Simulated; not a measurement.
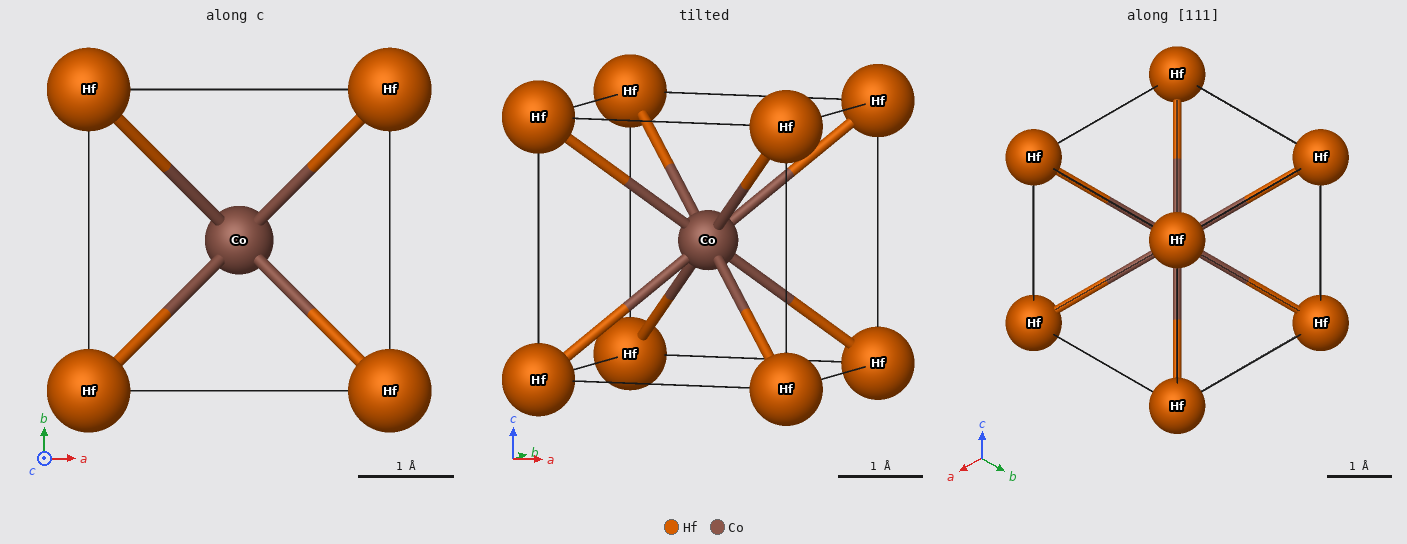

The structure above is drawn in ball-and-stick style and viewed along the c axis, slightly off an axis and along [111]. The wireframe shows the conventional unit cell.

What is this?

Chemical formula HfCo. The atoms follow space group Pm-3m (No. 221); the Bravais lattice is primitive cubic. The structure is of the kind named caesium chloride (CsCl, B2) type. The cell comprises 1 formula unit: 1 Hf, 1 Co. Hf is linked to eight Co in a cubic arrangement at about 2.7 Å. Around each Co lie eight Hf in a cubic arrangement at about 2.7 Å. Some metal-metal contacts may not be counted. The bonds build a three-dimensional framework.

The starting point was a structure type known for this compound. Earlier steps of the study may have refined or changed the cell and positions. A calculation with the program used it as input.

Time and hardware: the run behind this (2 atoms in its input, 2 SCF iterations) took 22 s of wall time on 2 threads of Arm Neoverse V2, with a peak memory of 0.47 GiB. The host was shared, and the program was a development build.
